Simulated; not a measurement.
# Run report: LiNbO3, geometry relaxation

- system: LiNbO3 (Pm-3m, 5 atoms in the cell)
- method: DFT PBE, scalar-relativistic, plane waves, PAW, no spin polarisation

The structure was made by a generator, so it may or may not be a known phase. Figures and captions count atoms from 1; the log counts them from 0 in places.

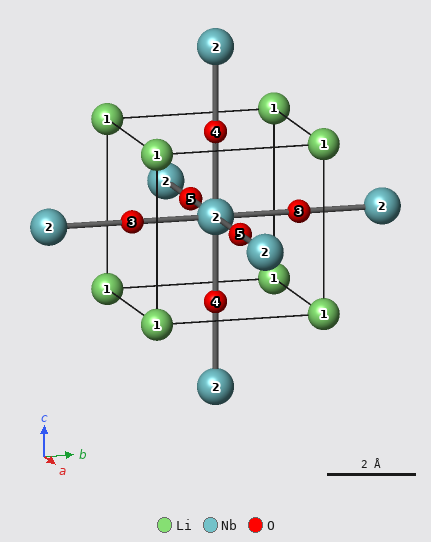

Figure 1. The input geometry (ball-and-stick view of the cell of the calculation, seen slightly off an axis; bonded neighbours outside the cell are drawn too; atoms are numbered from 1 in the order of the input). An atom can appear more than once, as a periodic image.

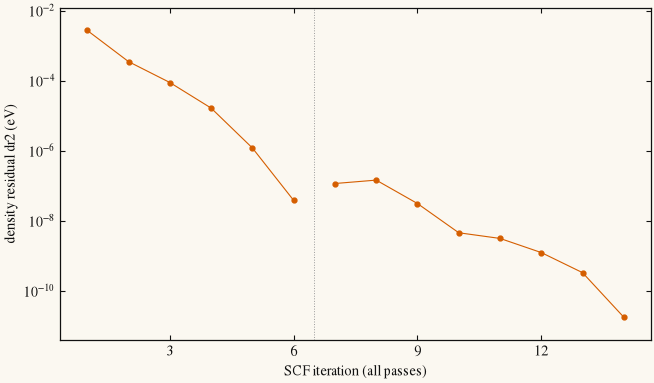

Figure 2. Convergence of the self-consistent field: density residual dr2 against the SCF iteration. The dotted lines part the SCF passes of the relaxation: geometry steps, rejected trials and re-solves on a re-selected basis. The passes take 6 and 8 iterations.

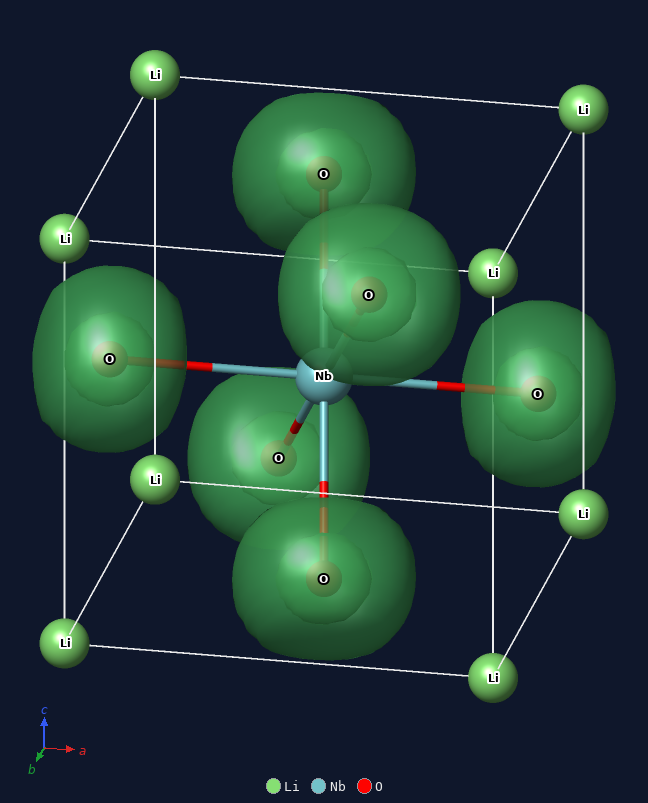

Figure 3. Isosurface of the ELF at 0.75 (green), seen at an oblique angle. Only the valence region is drawn (cores and ρ < 0.01 e/Å³ removed). Sticks mark near contacts. The outline is the cell set on symmetry axes. Along the contacts the grid gives the following. Nb–O (1.98 Å): the ELF peaks at about 0.85 in the valence shell of O, 0.6 Å from its nucleus, and drops to about 0.25 between the two atoms. The fields are those of the smooth PAW valence density.

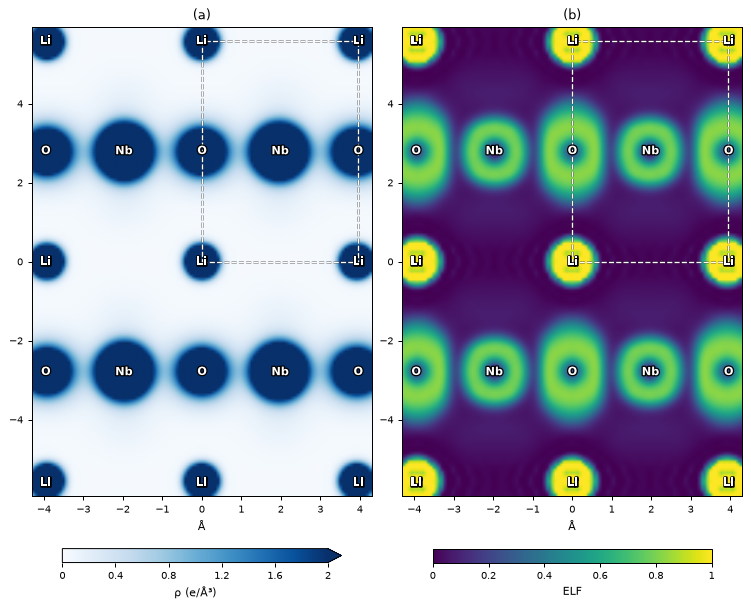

Figure 4. (a) valence charge density (pseudo); (b) ELF on the (011) plane of the conventional cell. The section cuts through Li, Nb and O sites. Nb–O (1.98 Å): ρ is about 0.9 e/Å³ halfway; the ELF peaks at about 0.85 in the valence shell of O, 0.6 Å from its nucleus, and drops to about 0.25 between the two atoms. Away from the nuclei the density in this plane falls to 0.02 e/Å³ at its lowest. The strong features right at Li and Nb lie inside the PAW spheres (semicore, d or f shells) and say nothing about bonding.

The input and output of the run follow.

### The input
```yaml
crystal:
  lattice:
    - [3.9557683461, 0.0, 0.0]
    - [0.0, 3.9557683461, 0.0]
    - [0.0, 0.0, 3.9557683461]
  atoms:
    - { symbol: Li, position: [0.0, 0.0, 0.0] }
    - { symbol: Nb, position: [0.5, 0.5, 0.5] }
    - { symbol: O, position: [0.5, 0.0, 0.5] }
    - { symbol: O, position: [0.5, 0.5, 0.0] }
    - { symbol: O, position: [0.0, 0.5, 0.5] }
basis:
  ecutwfc: 420
kpoints:
  mp_grid: { grid: [8, 8, 8] }
hamiltonian:
  xc: pbe
scf:
  occupations: { method: gaussian, width: 0.02 }
output:
  forces: true
  stress: true
  eigenvalues: true
  write_density: true
  write_potential: true
  elf: true
  volumetric_format: npy
relax:
  adjacent_minimum: "off"
  f_tol: 0.01
  max_steps: 80
  cell: { stress_tol: 0.05 }
```

Launch command:
```bash
dft run input.yaml --threads 1 --pin off --max-ram 2560MiB --backend cpu --events-out ev --progress --plain --runs-dir out
```

### Log
```
Engine: dft, aarch64-unknown-linux-gnu
Pseudopotentials: kind: paw
Pseudopotential: Li, paw, valence charge 3, recommended cutoff 420 eV (normal), Li.paw
Pseudopotential: Nb, paw, valence charge 13, recommended cutoff 420 eV (normal), Nb.paw
Pseudopotential: O, paw, valence charge 6, recommended cutoff 420 eV (normal), O.paw
Functional definition: PBE
  parameter kappa = 0.804
  parameter beta = 0.06672455060314922
  exchange = pbe_x(kappa = kappa, mu = beta*pi^2/3)
  correlation = pbe_c(beta = beta)
Crystal: 5 atoms, lattice volume = 61.900 Å³
Basis set: ecut = 420 eV, 1213 PW (Γ), exchange–correlation on 54×54×54 points (8 copies of the dense FFT grid, shifted against one another)
Bands: 22, of which v1, the nominal top of the filled ones, is band 17 counted from 1 (16 counted from 0)
Symmetry: 48 space group operations
Space group: Pm-3m (ITA 221), of the structure as read, at distance tolerance 4.0e-5 Å
k-points: 35 of 512
Non-local potential: Li, projectors of the file, l = 0: 3, l = 1: 2, l = 2: 1
Non-local potential: Nb, projectors of the file, l = 0: 3, l = 1: 2, l = 2: 2, l = 3: 1
Non-local potential: O, projectors of the file, l = 0: 2, l = 1: 2, l = 2: 1
PAW form: soft (Blöchl's): semilocal exchange-correlation on the pseudo side does not see the compensation charge
PAW one-centre angular grid: Li, 110 points (default); XC on 64 Gauss nodes
PAW one-centre angular grid: Nb, 590 points (default); XC on 64 Gauss nodes
PAW one-centre angular grid: O, 110 points (default); XC on 64 Gauss nodes
Initial density: superposition of atomic densities (neutral atoms: chi_scale 0, normalization atom), corrected by the library's trained network
Initial wavefunctions: pseudopotential atomic-orbital guess
Functional: x = pbe(κ = 0.804, μ = 0.2195149727645171), c = pbe(β = 0.06672455060314922)
SCF iter   1: F=—  HF=-6463.914653 eV  |F-HF|=—  |Δ(HF+E_count)|=         —  Δρ=1.98e-3  dr2=2.71e-3  ethr=1.77e-3  ⟨swp⟩=6.0  Hψ=3557  notcnv=0
preconditioner: auto → Resta (q_TF=auto, 2.469 Å⁻¹)  ε∞=5.2  [insulator: Δε(μ)=1.661 eV  Ē_g=11.255 eV  σ=0.020 eV  W_gap=1.00  n_scr=18 (ndim 8)  ℏωp=23.1 eV  f_vac=0.076  D(μ)=0.00/eV (n_scr^D=0)  ε∞_Penn≈5.2]
SCF iter   2: F=—  HF=-6463.914549 eV  |F-HF|=—  |Δ(HF+E_count)|=   1.03e-4  Δρ=1.02e-3  dr2=3.49e-4  ethr=7.98e-6  ⟨swp⟩=2.3  Hψ=1516  notcnv=0  defer=34
SCF iter   3: F=—  HF=-6463.914548 eV  |F-HF|=—  |Δ(HF+E_count)|=   1.32e-6  Δρ=4.40e-4  dr2=8.86e-5  ethr=1.03e-6  ⟨swp⟩=2.0  Hψ=1045  notcnv=0  defer=34
SCF iter   4: F=—  HF=-6463.915503 eV  |F-HF|=—  |Δ(HF+E_count)|=   9.55e-4  Δρ=1.61e-4  dr2=1.65e-5  ethr=2.61e-7  ⟨swp⟩=2.9  Hψ=1369  notcnv=0  defer=34
SCF iter   5: F=—  HF=-6463.915508 eV  |F-HF|=—  |Δ(HF+E_count)|=   5.12e-6  Δρ=3.06e-5  dr2=1.20e-6  ethr=4.86e-8  ⟨swp⟩=2.2  Hψ=1123  notcnv=0  defer=34
SCF iter   6: F=-6463.915508 eV  HF=-6463.915508 eV  |F-HF|=4.57e-9  |Δ(HF+E_count)|=   2.80e-7  Δρ=5.76e-6  dr2=3.83e-8  ethr=2.94e-10  ⟨swp⟩=9.0  Hψ=5185  notcnv=0
SCF 1 converged in 6 iterations: F = -6463.915508 eV  dr2 = 3.83e-8
  greatest PAW one-centre occupation: 1.000 electrons in one spin orbital (limit 2), on the Li atom at site 0 (counted from 0), in its partial waves of l = 0
relax step   1: F+E_penalty+E_count = -6463.91550796 eV  Δ(F+E_penalty+E_count) = +0.000e0 eV  max|allowed force component| = 1.547e-29 eV/Å  Δτ_max = 0.0000 Å  P = +0.029 GPa  Ω = 61.900 Å³  (6 SCF iters, dr2 threshold 1.00e-7 eV, accepted)
Initial density: handed on by an earlier stage of this run
Initial wavefunctions: pseudopotential atomic-orbital guess (no wavefunctions were taken with the density)
iter 1 solved again at ethr=1.14e-8 eV; its pass at ethr=3.10e-3 eV (dr2=3.86e-6 eV) is discarded
SCF iter   1: F=—  HF=-6463.914586 eV  |F-HF|=—  |Δ(HF+E_count)|=         —  Δρ=2.28e-5  dr2=1.16e-7  ethr=1.14e-8  ⟨swp⟩=3.5  Hψ=5734  notcnv=0
preconditioner: auto → Resta (q_TF=auto, 2.469 Å⁻¹)  ε∞=5.2  [insulator: Δε(μ)=1.700 eV  Ē_g=11.275 eV  σ=0.020 eV  W_gap=1.00  n_scr=18 (ndim 8)  ℏωp=23.1 eV  f_vac=0.079  D(μ)=0.00/eV (n_scr^D=0)  ε∞_Penn≈5.2]
SCF iter   2: F=—  HF=-6463.915508 eV  |F-HF|=—  |Δ(HF+E_count)|=   9.22e-4  Δρ=1.63e-5  dr2=1.45e-7  ethr=3.42e-10  ⟨swp⟩=3.0  Hψ=1703  notcnv=0
SCF iter   3: F=—  HF=-6463.915508 eV  |F-HF|=—  |Δ(HF+E_count)|=   1.76e-8  Δρ=7.98e-6  dr2=3.11e-8  ethr=3.42e-10  ⟨swp⟩=2.6  Hψ=1053  notcnv=0
SCF iter   4: F=—  HF=-6463.915508 eV  |F-HF|=—  |Δ(HF+E_count)|=   7.24e-9  Δρ=1.95e-6  dr2=4.56e-9  ethr=9.15e-11  ⟨swp⟩=2.4  Hψ=1169  notcnv=0
SCF iter   5: F=—  HF=-6463.915508 eV  |F-HF|=—  |Δ(HF+E_count)|=  8.37e-11  Δρ=3.61e-6  dr2=3.14e-9  ethr=1.34e-11  ⟨swp⟩=2.0  Hψ=1330  notcnv=0
SCF iter   6: F=—  HF=-6463.915508 eV  |F-HF|=—  |Δ(HF+E_count)|=  6.28e-10  Δρ=2.26e-6  dr2=1.24e-9  ethr=9.24e-12  ⟨swp⟩=1.0  Hψ=770  notcnv=0
SCF iter   7: F=—  HF=-6463.915508 eV  |F-HF|=—  |Δ(HF+E_count)|=  3.06e-10  Δρ=1.16e-6  dr2=3.31e-10  ethr=3.64e-12  ⟨swp⟩=1.0  Hψ=770  notcnv=0
SCF iter   8: F=-6463.915508 eV  HF=-6463.915508 eV  |F-HF|=1.82e-12  |Δ(HF+E_count)|=  1.04e-10  Δρ=2.82e-7  dr2=1.77e-11  ethr=1.00e-12  ⟨swp⟩=4.1  Hψ=3732  notcnv=0
SCF 2 converged in 8 iterations: F = -6463.915508 eV  dr2 = 1.77e-11
relax step   2: F+E_penalty+E_count = -6463.91550796 eV  Δ(F+E_penalty+E_count) = -6.374e-9 eV  max|allowed force component| = 1.517e-29 eV/Å  Δτ_max = 0.0000 Å  P = +0.029 GPa  Ω = 61.900 Å³  stress off target by 2.87e-2 GPa  SCF on the basis re-selected at this cell (its energy is not comparable with the rows above)  (8 SCF iters)
basis re-selected at this cell: Δ(F+E_penalty+E_count) = -6.374e-9 eV, ΔP = +0.000 GPa vs the last step (what re-selecting the basis moved, of the pressure what is left beyond the Pulay correction that the steps carried, after the strain that the cell walked since its last selection, with what the two solves' SCF thresholds leave and, on support functions, any second-order correction that the steps lacked; it is no measure of the basis error at this ecutwfc). This SCF's stress stands 2.87e-2 GPa from its target on what of the cell is left free (relax.cell.stress_tol is 5.00e-2 GPa) and its largest allowed force component is 1.52e-29 eV/Å (relax.f_tol is 1.00e-2 eV/Å): within both
SCF converged after 8 iterations
Free energy (F): -6463.915508 eV
Harris-Foulkes:  -6463.915508 eV  (|F-HF|=1.82e-12)
Internal energy: -6463.915508 eV  (E = F + TS)
E sigma→0 (E₀):  -6463.915508 eV
Fermi energy:    7.233969 eV
--- Per-component energies (eV) ---
  E_band       = -315.249925
  E_kinetic    = 940.107175
  E_local      = -2529.801477  (includes V_loc(G=0)·N_el)
  E_nonlocal   = 223.765284
  E_hartree    = 892.525885
  E_xc         = -408.065030
  E_vxc        = -509.582514  (∫ρ·V_xc dr)
  E_paw        = -3566.438313  (= ΣΔE_a)
  E_vpaw       = -224.797531  (= ΣTr[D̂ρ^β])
  E_aug_tail   = 0.007299  (compensation charges beyond the density's cutoff)
  E_ewald      = -2016.016332
  E_smearing   = -0.000000  (= −TS)
  E_closure    = 0.000000  (closes the sum)
  Σ components = -6463.915508   (vs F -6463.915508, Δ=0.00e0)
--- Forces (eV/Å), atoms counted from 1 ---
  atom   1  Li    -0.00000000     0.00000000     0.00000000
  atom   2  Nb     0.00000000    -0.00000000     0.00000000
  atom   3  O     -0.00000000    -0.00000000     0.00000000
  atom   4  O      0.00000000    -0.00000000     0.00000000
  atom   5  O      0.00000000     0.00000000     0.00000000
  max |Σ_I F_I| component: 3.46e-29 eV/Å
--- Stress (GPa, compression-positive) ---
        0.028746      -0.000000       0.000000
        0.000000       0.028746       0.000000
        0.000000       0.000000       0.028746
  P = ⅓ Tr σ = 0.0287 GPa (0.287 kbar)
--- Band table (eV; the first three rows and the last of 35) ---
  k-point 0: bands = ["-48.4379", "-39.2014", "-24.5459", "-24.5459", "-24.5459", "-10.9943", "-10.4925", "-10.4925", "3.8110", "3.8110", "3.8110", "5.2955", "5.2955", "5.2955", "5.5936", "5.5936", "5.5936", "8.0841", "8.0841", "8.0841", "10.9358", "12.0608"]
  k-point 1: bands = ["-48.4375", "-39.2013", "-24.5691", "-24.5451", "-24.5451", "-10.9354", "-10.4895", "-10.3886", "3.5374", "3.7902", "3.7902", "5.0475", "5.0552", "5.0552", "5.2441", "5.5458", "5.5458", "8.0941", "8.5631", "8.5631", "11.1659", "12.0632"]
  k-point 2: bands = ["-48.4367", "-39.2013", "-24.6244", "-24.5431", "-24.5431", "-10.8540", "-10.4822", "-10.0525", "2.6107", "3.7060", "3.7060", "4.3360", "4.6279", "4.6279", "5.1242", "5.5350", "5.5350", "8.1185", "9.5240", "9.5240", "11.7281", "12.0688"]
  k-point 34: bands = ["-48.4307", "-39.2008", "-24.6881", "-24.6881", "-24.6881", "-9.3778", "-9.3778", "-9.3778", "0.8578", "0.8578", "1.6419", "1.6419", "1.6419", "1.8804", "6.3839", "6.3839", "6.3839", "11.9000", "11.9000", "11.9000", "13.2491", "16.3272"]
--- Relaxed structure (1 steps of the walk, 1 accepted, 1 SCFs on fresh bases) ---
  F+E_penalty+E_count = -6463.91550796 eV   max|allowed force component| = 1.517e-29 eV/Å   (the final SCF, on the basis selected at the relaxed cell)
  cell:  # Å, volume = 61.9003 Å³
    - [3.9557683461, 0.0, 0.0]
    - [0.0, 3.9557683461, 0.0]
    - [0.0, 0.0, 3.9557683461]
  atoms:
    - { symbol: Li, position: [0.0, 0.0, 0.0] }
    - { symbol: Nb, position: [0.5, 0.5, 0.5] }
    - { symbol: O, position: [0.5, 0.0, 0.5] }
    - { symbol: O, position: [0.5, 0.5, 0.0] }
    - { symbol: O, position: [0.0, 0.5, 0.5] }
```

### Trajectory as extended XYZ (Å, eV, eV/Å), 2 frames, from step=1 to step=2
```
5
Lattice="3.9558 0.0000 0.0000 0.0000 3.9558 0.0000 0.0000 0.0000 3.9558" Properties=species:S:1:pos:R:3:forces:R:3 step=1 energy=-6463.91551 pressure_GPa=0.03
Li    0.0000    0.0000    0.0000    0.0000   0.0000   0.0000
Nb    1.9779    1.9779    1.9779    0.0000   0.0000   0.0000
O     1.9779    0.0000    1.9779    0.0000   0.0000   0.0000
O     1.9779    1.9779    0.0000    0.0000   0.0000   0.0000
O     0.0000    1.9779    1.9779    0.0000   0.0000   0.0000
5
Lattice="3.9558 0.0000 0.0000 0.0000 3.9558 0.0000 0.0000 0.0000 3.9558" Properties=species:S:1:pos:R:3:forces:R:3 step=2 energy=-6463.91551 pressure_GPa=0.03
Li    0.0000    0.0000    0.0000    0.0000   0.0000   0.0000
Nb    1.9779    1.9779    1.9779    0.0000   0.0000   0.0000
O     1.9779    0.0000    1.9779    0.0000   0.0000   0.0000
O     1.9779    1.9779    0.0000    0.0000   0.0000   0.0000
O     0.0000    1.9779    1.9779    0.0000   0.0000   0.0000
```

### Summary

| quantity | value |
| --- | --- |
| outcome | converged |
| space group (tolerance 0.01 Å) | Pm-3m (221) |
| electrons treated | 34 |
| free energy | −6463.9155 eV |
| Fermi energy | 7.234 eV |
| gap on the k-point mesh | 1.70 eV |
| pressure | 0.03 GPa |
| final volume | 61.90 Å³ |
| largest force (length of the vector) at the end | under 0.001 eV/Å |
| final cell | a = 3.956 Å, b = 3.956 Å, c = 3.956 Å, α = 90.00°, β = 90.00°, γ = 90.00° |
| hardware | 1 thread of Arm Neoverse V2, 24 GiB of memory available, shared host |
| wall time | 6.4 s |
| peak memory | 0.35 GiB |
